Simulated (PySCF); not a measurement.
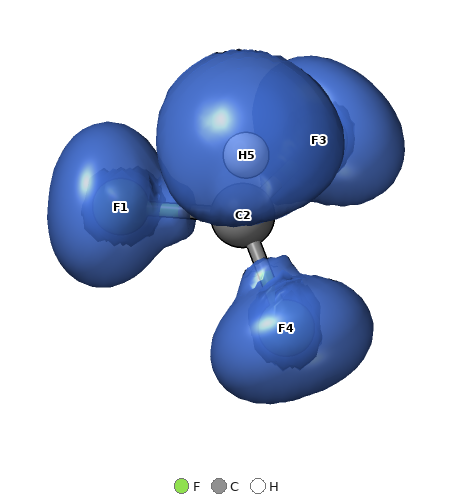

Figure 1: CF3···H (SMILES F[C](F)F.[H+]) (charge +1, doublet). Isosurface of the electron localisation function at 0.75 (blue), seen at a tilt. Only the valence region is drawn (cores and ρ < 0.01 e/Å³ removed).

Geometry: PBE0-D3(BJ)/def2-SVP.

Level of theory: DFT single point, gas phase, functional wB97X (PySCF).

The calculation's input:

```
{"job": {"kind": "sp", "xc": "wB97X", "basis": "ma-def2-TZVP", "d3": "d3bj", "grid": 2}, "charge": 1, "multiplicity": 2}
F     -0.789309     0.935739    -0.446179
C      0.006099    -0.009510    -0.158307
F      1.237565     0.178334    -0.395684
F     -0.432671    -1.192608    -0.283348
H      0.012608     0.099353     1.214851
```

Command:

```sh
OMP_NUM_THREADS=1 python redox_run.py task.json out
```

Identify the bonds, lone pairs and shells in this picture.

At this value the surface marks out one region around a hydrogen nucleus and three regions on F in which the atom's valence shell and bonds are merged. Profiles from the grid: C2···H5 (1.38 Å): the ELF climbs to about 1 towards the hydrogen, whose own shell it is. C–F (1.27 Å): the ELF peaks at about 0.85 between the atoms (a shared but strongly polarised pair).

Timing: the PySCF run behind this (5 atoms in its input) took 6.8 s on one thread of Arm Neoverse V1, with a peak memory of 0.54 GiB. The host was shared with other jobs, which can slow a run.
